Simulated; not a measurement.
System: Al₂O₅, space group C2/m (No. 12) (cell built by us, not taken from a database).

Input file:
```
crystal:
  lattice:
    - [4.8757644639, -1.4925775829, -0.8842940992]
    - [4.8757644639, 1.4925775829, -0.8842940992]
    - [-5.2489994728, 0.0, 6.416162092]
  atoms:
    - { symbol: Al, position: [0.4127876312, 0.4127876312, 0.6859483716] }
    - { symbol: Al, position: [0.5872123688, 0.5872123688, 0.3140516284] }
    - { symbol: O, position: [0.6348771003, 0.6348771003, 1.0166047456] }
    - { symbol: O, position: [0.3651228997, 0.3651228997, -0.0166047456] }
    - { symbol: O, position: [0.0, 0.0, 0.0] }
    - { symbol: O, position: [0.1229433745, 0.1229433745, 0.4559095719] }
    - { symbol: O, position: [0.8770566255, 0.8770566255, 0.5440904281] }
basis:
  ecutwfc: 420
kpoints:
  mp_grid: { grid: [12, 12, 8] }
hamiltonian:
  xc: pbesol
scf:
  occupations: { method: fixed }
output:
  eigenvalues: true
phonons:
  method: dfpt
  dielectric: true
  rigid_motions: translations
  eigenvectors: true
```

Launched with:
```bash
dft run input.yaml --threads 4 --pin off --max-ram 12288MiB --backend cpu --events-out ev --progress --plain --runs-dir out
```

Method: optical phonons of an insulator on the approach to the zone centre along x, y and z with the field of polar modes, imaginary frequencies are negative; plane waves with PAW datasets. Level: PBEsol, no spin polarisation.

wave cutoff 420 eV; k mesh 12×12×8; occupations fixed; pressure 0 GPa.

Describe the result: the polar optical modes, transverse and longitudinal, for each direction of approach to the zone centre.

Imaginary modes appear, the softest at 594.5i cm⁻¹, so the structure is dynamically unstable. Along x the polar lines lie at 323.5, 546.2, 612.1, 732.1, 776.1 cm⁻¹; along y the polar lines lie at 221.3, 304.3, 523.3, 588.8, 731.3, 815.7 cm⁻¹; along z the polar lines lie at 342.1, 546.0, 776.1, 829.8 cm⁻¹ (lines above 2 % of the strongest).

| at | frequency (cm⁻¹) | dipole strength ((D/Å)²/amu) |
| --- | --- | --- |
| x | −594.5 | 228 |
| x | −19.6 | 0.565 |
| x | 36.0 | 2.94 |
| x | 116.9 | 0 |
| x | 317.2 | 0 |
| x | 321.8 | 0 |
| x | 323.5 | 8.02 |
| x | 340.6 | 0 |
| x | 401.3 | 1.07 |
| x | 415.6 | 0 |
| x | 510.4 | 0 |
| x | 546.2 | 9.97 |
| x | 585.2 | 0 |
| x | 612.1 | 9.33 |
| x | 732.1 | 13.7 |
| x | 776.1 | 22.7 |
| x | 797.2 | 0 |
| x | 826.3 | 0 |
| y | −180.0 | 71.1 |
| y | −49.2 | 0.935 |
| y | 116.9 | 0 |
| y | 221.3 | 124 |
| y | 304.3 | 8.57 |
| y | 317.2 | 0 |
| y | 321.8 | 0 |
| y | 340.6 | 0 |
| y | 396.2 | 1.84 |
| y | 415.6 | 0 |
| y | 510.4 | 0 |
| y | 523.3 | 11.4 |
| y | 585.2 | 0 |
| y | 588.8 | 6.38 |
| y | 731.3 | 13.5 |
| y | 797.2 | 0 |
| y | 815.7 | 58.3 |
| y | 826.3 | 0 |
| z | −594.5 | 228 |
| z | −31.6 | 0.583 |
| z | 36.0 | 2.94 |
| z | 116.9 | 0 |
| z | 317.2 | 0 |
| z | 321.8 | 0 |
| z | 340.6 | 0 |
| z | 342.1 | 6.51 |
| z | 404.1 | 0.711 |
| z | 415.6 | 0 |
| z | 510.4 | 0 |
| z | 546.0 | 10.2 |
| z | 585.2 | 0 |
| z | 606.1 | 3.17 |
| z | 776.1 | 22.7 |
| z | 797.2 | 0 |
| z | 826.3 | 0 |
| z | 829.8 | 21.5 |

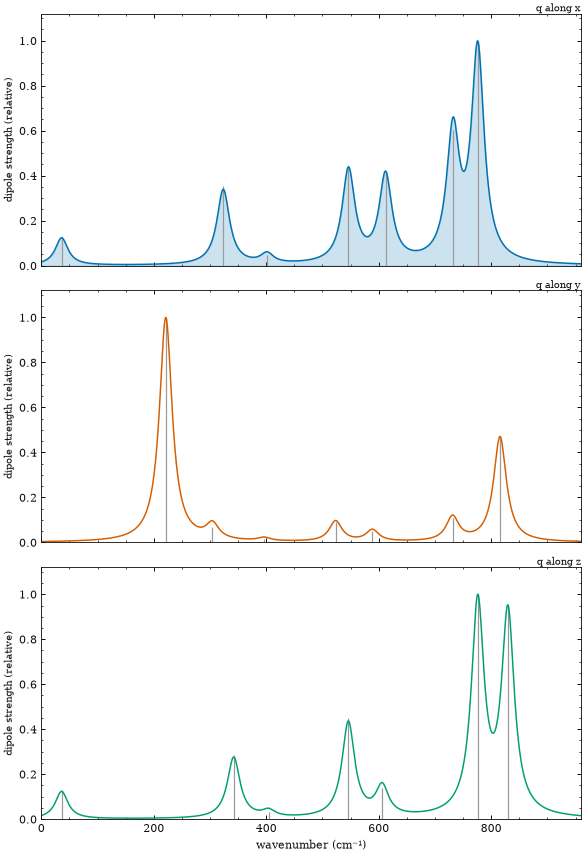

Lines are broadened by Lorentzians of 27 cm⁻¹ full width; each panel is scaled to its strongest line. Modes with imaginary frequency are left out of the spectrum.

Caveats: a crossing between the sampled k points may be missed; response not fully shown to be converged on the k mesh.

The PBEsol phonon run behind this needed 13 min on 4 threads of Intel Xeon Platinum 8259CL (Skylake/Cascade Lake), with a peak memory of 4.7 GiB. The host was shared, so the time is rough. The program was a development build.
